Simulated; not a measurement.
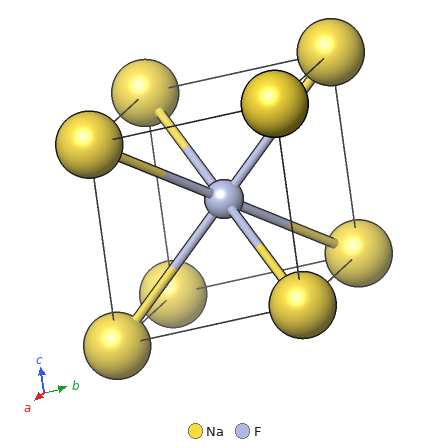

System: NaF, space group Fm-3m (No. 225) (cell built by us, not taken from a database). The picture shows the cell.

Structure:
```
CELL_PARAMETERS angstrom
0.00000 2.35051 2.35051
2.35051 0.00000 2.35051
2.35051 2.35051 0.00000
ATOMIC_POSITIONS crystal
Na 0.00000 0.00000 0.00000
F 0.50000 0.50000 0.50000
```

Calculation: harmonic phonon frequencies at the irreducible points of a q mesh with atoms at rest in the given cell, q in fractions of the reciprocal cell vectors, no long-range term at q = 0, imaginary frequencies are negative, the first points where there are many; plane waves with PAW datasets. Level: PBE, no spin polarisation.

| setting | value |
| --- | --- |
| wave cutoff | 420 eV |
| k mesh | 8×8×8 |
| occupations | fixed |
| pressure | 0 GPa |
| phonon method | linear response |
| q mesh | 4×4×4 |

What does the calculation give for the phonon frequencies at several wave vectors (in fractions of the reciprocal vectors of the given cell)?

No frequency is imaginary, so the structure is stable to these displacements at the wave vectors computed. The highest mode among the wave vectors computed lies at 366.3 cm⁻¹, at (0 0 0.25) (at the zone centre itself the field of polar modes is left out).

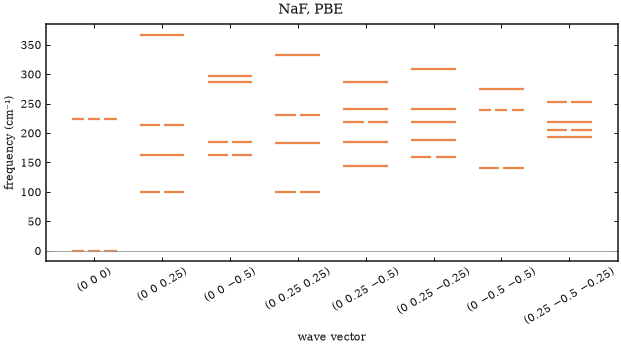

Imaginary frequencies are drawn as negative.

Cost: the PBE phonon run behind this took 87 s of wall time on one thread of Intel Xeon Platinum 8488C (Sapphire Rapids), with a peak memory of 0.69 GiB. Launch command: `dft run input.yaml --threads 1 --pin off --max-ram 2560MiB --backend cpu --events-out ev --progress --plain --runs-dir out`. The host was shared, so the time is rough. The program was a development build.
